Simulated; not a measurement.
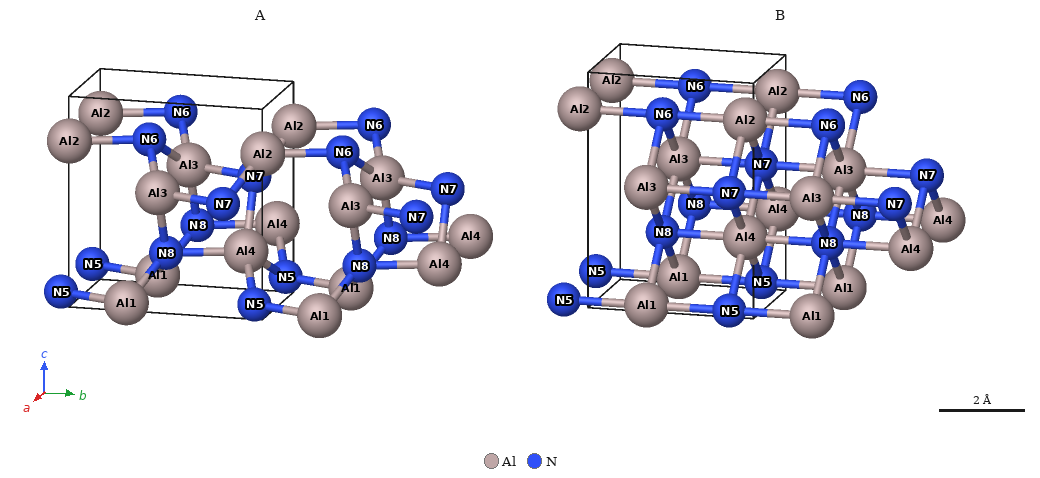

Two geometries of a crystal of AlN (a generated structure, set up in P2_12_12_1) (coarse preliminary run), drawn at one scale. One is the start of a relaxation, the other its converged end. The picture is a ball-and-stick view of the cell of the calculation, repeated 2 × 2 × 1 with one cell outlined, seen slightly off an axis.

Computed with an electronic-structure code, DFT PBE, scalar-relativistic, plane waves, PAW. Settings: plane-wave cutoff 420 eV; k-point mesh 6 × 4 × 4; occupations gaussian; smearing width 0.1 eV; no spin polarisation; cell and atoms relaxed; force threshold 0.04 eV/Å; at most 70 steps.

### Which one is relaxed?

Structure B is the relaxed one. The largest moves relative to the cell, 0.46 Å, are those of 8 atoms (Al1, Al2, Al3, Al4 and others). N8 goes along [−3 −2 1]. By element the largest moves are N 0.46 Å, Al 0.46 Å. Cell: a 2.807 → 2.879 Å (+2.6 %), b 4.757 → 4.070 Å (−14.4 %), c 5.151 → 5.757 Å (+11.8 %). Volume −1.9 %. Among the contacts that change: Al1–N5 3.043 → 2.035 Å, Al1–N6 2.633 → 2.036 Å, Al1–N8 1.783 → 2.035 Å, Al1–N6 (another image) 1.815 → 2.036 Å. New near contacts form: Al1–N5 (3.04 → 2.03 Å), Al1–N6 (2.63 → 2.04 Å), Al2–N5 (2.63 → 2.04 Å), Al2–N6 (3.04 → 2.03 Å). Bond angles that change, for instance: Al1–N6–Al3 143.1° → 180.0°, N5–Al2–N7 143.1° → 180.0°, Al2–N6–Al3 125.6° → 90.0°. The space group (tolerance 0.01 Å) goes from P2_12_12_1 (No. 19) to Fm-3m (No. 225). Over 11 accepted moves (14 points after the start) the energy falls by 498 meV per atom. Largest force component: 1 eV/Å at the start, 0.0012 eV/Å at the end. The pressure goes from 51.87 to −0.05 GPa. The line search rejected the trial step at point 6 of the run, counted from 0. At 2 points the geometry stayed and the basis and grid were re-selected for the new cell (energy shift of 6.8 meV per atom at most each time).

The PBE cell relaxation behind this (8 atoms in its input) took 72 s (wall time) on one thread of Arm Neoverse V2, with a peak memory of 0.31 GiB. Command: `dft run input.yaml --threads 1 --pin off --max-ram 2560MiB --backend cpu --events-out ev --progress --plain --runs-dir out`. The host was shared with other jobs. The program was a development build.
